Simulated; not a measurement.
# CrN (Pm-3m): relaxation of cell and atoms with r2SCAN

Aim: the relaxation of cell and atoms of CrN with r2SCAN.

Everything below comes from runs of the program. Logs are shortened: lines on timing, memory, paths and dates and some standing lists are left out, and cuts for length are marked.

**1. Starting point**

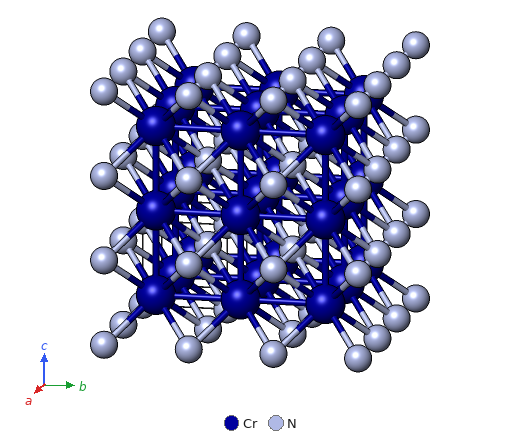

The structure, seen slightly off an axis (chromium blue, nitrogen light blue).

The cell was built by a generator and needn't be a form met in nature.

**2. Relaxation of cell and atoms, r2SCAN, collinear spin, ferromagnetic start**

Input file input.yaml:

```yaml
crystal:
  lattice:
    - [2.50869, 0.0, 0.0]
    - [0.0, 2.50869, 0.0]
    - [0.0, 0.0, 2.50869]
  atoms:
    - { symbol: Cr, position: [0.5, 0.5, 0.5], spin: 3.0 }
    - { symbol: "N", position: [0.0, 0.0, 0.0] }
hamiltonian:
  xc: r2scan
  pseudopotentials: { kind: paw }
magnetization:
  spin_polarized: true
kpoints:
  mp_grid: { grid: [11, 11, 11] }
scf:
  occupations: { method: fermi_dirac, width: 0.05 }
output:
  forces: true
  stress: true
  eigenvalues: true
relax:
  f_tol: 0.01
  max_steps: 40
  cell: { stress_tol: 0.05 }
```

Potentials or basis: built-in PAW.

The run is started by

```
$ dft run input.yaml --threads 2 --pin off --max-ram 5632MiB --backend cpu --events-out ev --progress --plain --runs-dir out
```

Standard output:

```text
Warning: RAYON_NUM_THREADS=2 ignored (pool sized by the plan → 2); use --threads N
Engine: dft, aarch64-unknown-linux-gnu
Pseudopotentials: kind: paw
Pseudopotential: Cr, paw, valence charge 14, recommended cutoff 500 eV (meta_gga), Cr.paw
Pseudopotential: N, paw, valence charge 5, recommended cutoff 500 eV (meta_gga), N.paw
Functional definition: r2SCAN
  parameter k0 = 0.174
  parameter k1 = 0.065
  parameter a1 = 4.9479
  exchange = r2scan_x(k0 = k0, k1 = k1, a1 = a1)
  correlation = r2scan_c
Crystal: 2 atoms, lattice volume = 15.789 Å³
Basis set: ecut = 500 eV, 389 PW (Γ), exchange–correlation on 80×80×80 points (64 copies of the dense FFT grid, shifted against one another)
Bands: 15, of which v1, the nominal top of the filled ones, is band 10 counted from 1 (9 counted from 0)
Symmetry: 48 space group operations
Space group: Pm-3m (ITA 221), of the structure as read, at distance tolerance 2.5e-5 Å
Magnetic group: BNS 221.92 (UNI 1594), of the structure as read, at distance tolerance 2.5e-5 Å
k-points: 56 of 1331
Non-local potential: Cr, projectors of the file, l = 0: 3, l = 1: 2, l = 2: 3, l = 3: 1
Non-local potential: N, projectors of the file, l = 0: 2, l = 1: 2, l = 2: 1
PAW form: soft (Blöchl's): semilocal exchange-correlation on the pseudo side does not see the compensation charge
PAW frozen core: Cr, regenerated for the run's functional (the file was generated under x = pbe(κ = 0.804, μ = 0.2195149727645171), c = pbe(β = 0.06672455060314922))
PAW frozen core: N, regenerated for the run's functional (the file was generated under x = pbe(κ = 0.804, μ = 0.2195149727645171), c = pbe(β = 0.06672455060314922))
PAW one-centre angular grid: Cr, 590 points (default); XC on 160 Gauss nodes
PAW one-centre angular grid: N, 302 points (default); XC on 160 Gauss nodes
Initial density: superposition of atomic densities (chi_scale 0.1, normalization cell, long waves kept (reshape's long-wave potential 0.00 eV rms))
Starting moments: Σ|m| = 3 μB on 1 of 2 sites
Initial wavefunctions: pseudopotential atomic-orbital guess
Functional: x = r2scan, c = r2scan; τ floored in thin density (d = 2e-4 eV/Å³)
SCF iter   1: F=—  HF=-3767.489983 eV  |F-HF|=—  |Δ(HF+E_count)|=         —  Δρ=9.07e-2 (↑9.07e-2 ↓7.08e-2)  dr2=3.56e0  dr2_τ=9.23e-2  dr2_m=2.56e-1  M=2.020 μB ∫|m|=2.416 μB  β_m=0.92  ethr=3.10e-3  ⟨swp⟩=4.0  Hψ=7084  notcnv=0
Mixer restart at iter 1: flushing history
preconditioner: auto → none  [metal: Δε(μ)=0.003 eV  Ē_g=13.458 eV  σ=0.050 eV  W_gap=0.01  n_scr=6 (ndim 8)  ℏωp=31.0 eV  f_vac=0.000  D(μ)=1.84/eV (n_scr^D=26)  sad-step TF]
SCF iter   2: F=—  HF=-3767.064829 eV  |F-HF|=—  |Δ(HF+E_count)|=   4.25e-1  Δρ=3.83e-2 (↑3.83e-2 ↓3.73e-2)  dr2=9.47e-1  dr2_τ=6.59e-3  dr2_m=2.39e-2  M=1.788 μB ∫|m|=2.367 μB  β_m=1.00  ethr=3.10e-3  ⟨swp⟩=2.6  Hψ=3705  notcnv=0  defer=104  κ⁻¹=1.0e0(r=1)
SCF iter   3: F=—  HF=-3766.909586 eV  |F-HF|=—  |Δ(HF+E_count)|=   1.55e-1  Δρ=1.74e-2 (↑1.74e-2 ↓1.69e-2)  dr2=6.61e-2  dr2_τ=3.59e-3  dr2_m=6.13e-4  M=1.581 μB ∫|m|=2.331 μB  β_m=1.00  ethr=3.10e-3  ⟨swp⟩=2.4  Hψ=3182  notcnv=0  defer=104  κ⁻¹=5.1e-2(r=2)
SCF iter   4: F=—  HF=-3767.381169 eV  |F-HF|=—  |Δ(HF+E_count)|=         —  Δρ=6.30e-2 (↑6.30e-2 ↓5.35e-2)  dr2=6.56e-2  dr2_τ=1.66e-2  dr2_m=4.60e-1  M=1.012 μB ∫|m|=1.603 μB  β_m=1.00  ethr=3.48e-4  ⟨swp⟩=2.6  Hψ=3066  notcnv=0  defer=103
Mixer restart at iter 4: flushing history
SCF iter   5: F=—  HF=-3767.206732 eV  |F-HF|=—  |Δ(HF+E_count)|=   1.74e-1  Δρ=2.36e-2 (↑2.36e-2 ↓7.61e-3)  dr2=1.22e-1  dr2_τ=1.32e-3  dr2_m=1.09e-2  M=1.095 μB ∫|m|=1.699 μB  β_m=1.00  ethr=2.63e-4  ⟨swp⟩=2.6  Hψ=3478  notcnv=0  defer=100
SCF iter   6: F=—  HF=-3767.178654 eV  |F-HF|=—  |Δ(HF+E_count)|=   2.81e-2  Δρ=4.68e-3 (↑2.82e-3 ↓4.68e-3)  dr2=4.32e-3  dr2_τ=3.49e-4  dr2_m=6.57e-4  M=1.095 μB ∫|m|=1.678 μB  β_m=1.00  ethr=2.63e-4  ⟨swp⟩=2.9  Hψ=3720  notcnv=0  defer=75  κ⁻¹=1.0e0(r=1)
SCF iter   7: F=—  HF=-3767.179849 eV  |F-HF|=—  |Δ(HF+E_count)|=   1.19e-3  Δρ=1.95e-3 (↑1.87e-3 ↓1.95e-3)  dr2=9.59e-4  dr2_τ=2.36e-5  dr2_m=1.82e-4  M=1.090 μB ∫|m|=1.660 μB  β_m=1.00  ethr=2.27e-5  ⟨swp⟩=2.5  Hψ=2915  notcnv=0  defer=75  κ⁻¹=1.3e-2(r=2)
SCF iter   8: F=—  HF=-3767.180256 eV  |F-HF|=—  |Δ(HF+E_count)|=   4.07e-4  Δρ=4.90e-4 (↑4.90e-4 ↓4.70e-4)  dr2=6.99e-5  dr2_τ=2.18e-6  dr2_m=1.01e-5  M=1.085 μB ∫|m|=1.643 μB  β_m=1.00  ethr=5.04e-6  ⟨swp⟩=2.7  Hψ=2583  notcnv=0  defer=76  κ⁻¹=1.3e-3(r=3)
SCF iter   9: F=—  HF=-3767.180323 eV  |F-HF|=—  |Δ(HF+E_count)|=   6.74e-5  Δρ=2.20e-4 (↑1.86e-4 ↓2.20e-4)  dr2=1.87e-5  dr2_τ=3.60e-7  dr2_m=3.99e-7  M=1.084 μB ∫|m|=1.637 μB  β_m=1.00  ethr=3.68e-7  ⟨swp⟩=1.8  Hψ=2231  notcnv=0  defer=76  κ⁻¹=3.2e-5(r=4)
[... 54 lines left out ...]
SCF iter   7: F=—  HF=-3767.181766 eV  |F-HF|=—  |Δ(HF+E_count)|=   1.37e-8  Δρ=7.63e-7 (↑6.79e-7 ↓7.63e-7)  dr2=9.95e-11  dr2_τ=1.26e-11  dr2_m=6.03e-12  M=1.072 μB ∫|m|=1.610 μB  β_m=1.00  ethr=4.31e-12  ⟨swp⟩=2.1  Hψ=2733  notcnv=0  κ⁻¹=3.5e-5(r=6)
SCF iter   8: F=—  HF=-3767.181766 eV  |F-HF|=—  |Δ(HF+E_count)|=   4.40e-9  Δρ=1.50e-7 (↑8.94e-8 ↓1.50e-7)  dr2=6.89e-12  dr2_τ=1.26e-13  dr2_m=3.53e-13  M=1.072 μB ∫|m|=1.610 μB  β_m=1.00  ethr=1.00e-12  ⟨swp⟩=2.3  Hψ=2821  notcnv=0  κ⁻¹=8.5e-6(r=7)
SCF iter   9: F=—  HF=-3767.181766 eV  |F-HF|=—  |Δ(HF+E_count)|=  5.91e-11  Δρ=7.22e-8 (↑7.22e-8 ↓4.62e-8)  dr2=2.27e-13  dr2_τ=3.09e-14  dr2_m=3.29e-13  M=1.072 μB ∫|m|=1.610 μB  β_m=1.00  ethr=1.00e-12  ⟨swp⟩=1.6  Hψ=1795  notcnv=0  κ⁻¹=1.6e-6(r=8)
SCF iter  10: F=—  HF=-3767.181766 eV  |F-HF|=—  |Δ(HF+E_count)|=  2.73e-12  Δρ=6.35e-8 (↑6.35e-8 ↓3.28e-8)  dr2=2.55e-13  dr2_τ=2.33e-14  dr2_m=2.05e-13  M=1.072 μB ∫|m|=1.610 μB  β_m=1.00  ethr=1.00e-12  ⟨swp⟩=1.0  Hψ=1680  notcnv=0  κ⁻¹=3.3e-7(r=8)
SCF iter  11: F=—  HF=-3767.181766 eV  |F-HF|=—  |Δ(HF+E_count)|=  5.46e-12  Δρ=5.09e-8 (↑5.09e-8 ↓2.90e-8)  dr2=1.19e-13  dr2_τ=1.42e-14  dr2_m=1.60e-13  M=1.072 μB ∫|m|=1.610 μB  β_m=1.00  ethr=1.00e-12  ⟨swp⟩=1.0  Hψ=1680  notcnv=0  κ⁻¹=1.6e-6(r=8)
SCF iter  12: F=-3767.181766 eV  HF=-3767.181766 eV  |F-HF|=0.00e0  |Δ(HF+E_count)|=  2.27e-12  Δρ=1.02e-7 (↑1.02e-7 ↓4.82e-8)  dr2=5.10e-13  dr2_τ=4.33e-14  dr2_m=8.00e-13  M=1.072 μB ∫|m|=1.610 μB  ethr=1.00e-12  ⟨swp⟩=3.3  Hψ=5853  notcnv=0
SCF 4 converged in 12 iterations: F = -3767.181766 eV  dr2 = 5.10e-13
relax step   4: F+E_penalty+E_count = -3767.18176639 eV  Δ(F+E_penalty+E_count) = +1.413e-4 eV  max|allowed force component| = 7.691e-30 eV/Å  Δτ_max = 0.0000 Å  P = +0.032 GPa  Ω = 15.637 Å³  stress off target by 3.19e-2 GPa  SCF on the basis re-selected at this cell (its energy is not comparable with the rows above)  (12 SCF iters)
basis re-selected at this cell: Δ(F+E_penalty+E_count) = +1.413e-4 eV, ΔP = +0.001 GPa vs the last step (what re-selecting the basis moved, of the pressure what is left beyond the Pulay correction that the steps carried, after the strain that the cell walked since its last selection, with what the two solves' SCF thresholds leave and, on support functions, any second-order correction that the steps lacked; it is no measure of the basis error at this ecutwfc). This SCF's stress stands 3.19e-2 GPa from its target on what of the cell is left free (relax.cell.stress_tol is 5.00e-2 GPa) and its largest allowed force component is 7.69e-30 eV/Å (relax.f_tol is 1.00e-2 eV/Å): within both
SCF converged after 12 iterations
Stability not checked: this state was not tested for a lower state beside it, because the mixer in use, unlike msr1, does not test its closes by its own steps (another_mixer; see scf.mixing.algorithm and scf.lower_state_search)
Magnetization: 1.0717 μB (10.0359 up, 8.9641 down)
Absolute magnetization: 1.6096 μB (∫|ρ↑−ρ↓|, with the PAW one-centre terms)
Spin contamination: 0.0763 ħ² per cell (⟨S²⟩ above its minimum at these occupations)
Per-site moments (μB) at R_I (Å): [(1.189300320109329, 0.893318751304796), (-0.26147609233184826, 0.893318751304796)]
Free energy (F): -3767.181766 eV
Harris-Foulkes:  -3767.181766 eV  (|F-HF|=0.00e0)
Internal energy: -3767.173097 eV  (E = F + TS)
E sigma→0 (E₀):  -3767.177432 eV
Entropy (-TS):   -0.008669 eV (-4.335 meV/atom)
Fermi energy:    19.749747 eV
--- Per-component energies (eV) ---
  E_band       = -114.846161
  E_kinetic    = 476.917244
  E_local      = -1240.300799  (includes V_loc(G=0)·N_el)
  E_nonlocal   = 125.962207
  E_hartree    = 529.217598
  E_xc         = -198.007560
  E_vxc        = -285.502179  (∫ρ·V_xc dr)
  E_paw        = -1332.037226  (= ΣΔE_a)
  E_vpaw       = -267.627889  (= ΣTr[D̂ρ^β])
  E_aug_tail   = 0.000274  (compensation charges beyond the density's cutoff)
  E_vtau       = 17.269760  (kinetic-family band-sum trace: ∫τ·v_τ [+ j·A + Jᵃ·Aᵃ] dr)
  E_ewald      = -2128.622943
  E_core_change = -0.301892  (= ΣΔE_core)
  E_smearing   = -0.008669  (= −TS)
  E_closure    = -0.000000  (closes the sum)
  Σ components = -3767.181766   (vs F -3767.181766, Δ=0.00e0)
--- Forces (eV/Å), atoms counted from 1 ---
  atom   1  Cr     0.00000000     0.00000000    -0.00000000
  atom   2  N     -0.00000000     0.00000000     0.00000000
  max |Σ_I F_I| component: 1.41e-29 eV/Å
--- Stress (GPa, compression-positive) ---
        0.031903      -0.000000      -0.000000
       -0.000000       0.031903      -0.000000
       -0.000000      -0.000000       0.031903
  P = ⅓ Tr σ = 0.0319 GPa (0.319 kbar)
--- Band table (eV; the first three rows and the last of 112) ---
  k-point 0 ↑: bands = ["-56.2391", "-26.0650", "-26.0650", "-26.0650", "0.5603", "15.6112", "15.6112", "18.6118", "18.6118", "18.6118", "19.9153", "19.9153", "19.9153", "27.7283", "37.4634"]
  k-point 1 ↑: bands = ["-56.2327", "-26.1155", "-26.0604", "-26.0604", "0.7205", "15.3497", "15.6685", "18.0921", "18.0921", "18.5032", "19.9307", "20.4745", "20.4745", "28.1435", "37.2857"]
  k-point 2 ↑: bands = ["-56.2157", "-26.2497", "-26.0479", "-26.0479", "1.1796", "14.3435", "15.8261", "17.2985", "17.2985", "18.7221", "19.9722", "21.3868", "21.3868", "29.0408", "36.7904"]
  k-point 55 ↓: bands = ["-54.1565", "-24.6717", "-24.6689", "-24.6689", "5.6990", "11.6955", "11.6955", "11.9974", "22.4238", "22.4238", "24.2783", "24.7760", "24.7760", "29.5732", "29.6887"]
--- Relaxed structure (3 steps of the walk, 3 accepted, 1 SCFs on fresh bases) ---
  F+E_penalty+E_count = -3767.18176639 eV   max|allowed force component| = 7.691e-30 eV/Å   (the final SCF, on the basis selected at the relaxed cell)
  cell:  # Å, volume = 15.6371 Å³
    - [2.5006439832143723, -1.1716073828355684e-33, -2.407412430484045e-35]
    - [-1.1716073828355684e-33, 2.5006439832143723, 4.012354050806741e-36]
    - [-2.407412430484045e-35, 1.2037062152420224e-35, 2.5006439832143723]
  atoms:
    - { symbol: Cr, position: [0.5, 0.5, 0.5] }
    - { symbol: N, position: [9.45509245084016e-47, 4.998069274709536e-37, -1.9992277098838144e-37] }
```

Run time: 13 s. Hardware: 2 threads of Arm Neoverse V2, shared host; peak memory 0.34 GiB.

What came out:

```
Free energy                            : -3767.1818 eV
Relaxed volume                         : 7.82 Å³/atom
Relaxed cell                           : a = 2.501 Å, b = 2.501 Å, c = 2.501 Å, α = 90.00°, β = 90.00°, γ = 90.00°
Space group after relaxing (to 0.05 Å) : Pm-3m (No. 221)
Energy gained by relaxing              : 0.7 meV/atom
Ionic steps                            : 4
Pressure after relaxing                : 0.0 GPa
Band gap on the k mesh                 : none (metal or under the smearing width)
Net moment                             : 1.07 μB per cell
Absolute moment                        : 1.61 μB per cell
Site moments                           : Cr +1.19; N -0.26 μB
```

The path:
```
step  energy change (eV)  largest force (eV/Å)  volume (Å³)
   1              0.0000                0.0000        15.79
   2             -0.0012                0.0000        15.71
   3             -0.0015                0.0000        15.64
   4             -0.0014                0.0000        15.64
```

Final structure:
```yaml
crystal:
  lattice:
    - [2.50064, 0.00000, 0.00000]
    - [0.00000, 2.50064, 0.00000]
    - [0.00000, 0.00000, 2.50064]
  atoms:
    - { symbol: Cr, position: [0.50000, 0.50000, 0.50000] }
    - { symbol: N, position: [0.00000, 0.00000, 0.00000] }
```

Levels at points of the mesh, in eV from the Fermi level:
Spin up:
| k point | band 8 | band 9 | band 10 | band 11 | band 12 | band 13 |
| --- | --- | --- | --- | --- | --- | --- |
| (0.00, 0.00, 0.00) | -1.14 | -1.14 | -1.14 | 0.17 | 0.17 | 0.17 |
Spin down:
```tsv
k point	band 6	band 7	band 8	band 9	band 10	band 11	band 12	band 13
(0.00, 0.00, 0.00)	-3.24	-3.24	-1.67	-1.67	-1.67	2.35	2.35	2.35
```

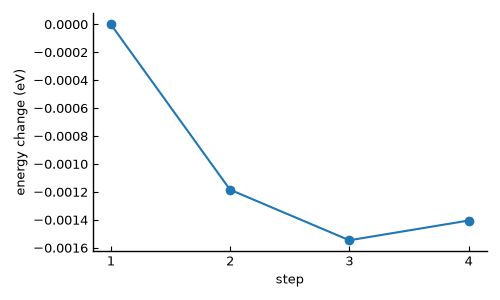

Energy along the run.

Caveat: the magnetic or orbital state may not be the lowest; the plane-wave basis is chosen anew once the cell has moved, so the energies of steps on either side of that aren't comparable; a cell with one magnetic atom can't hold antiferromagnetic order, which such compounds often take; the PAW data sets come from PBE, with cores solved anew for the run's functional, which leaves a small shift of forces and pressure. With open d or f shells a metallic result of r2SCAN can be an artefact of self-interaction; +U or a hybrid may open a gap.
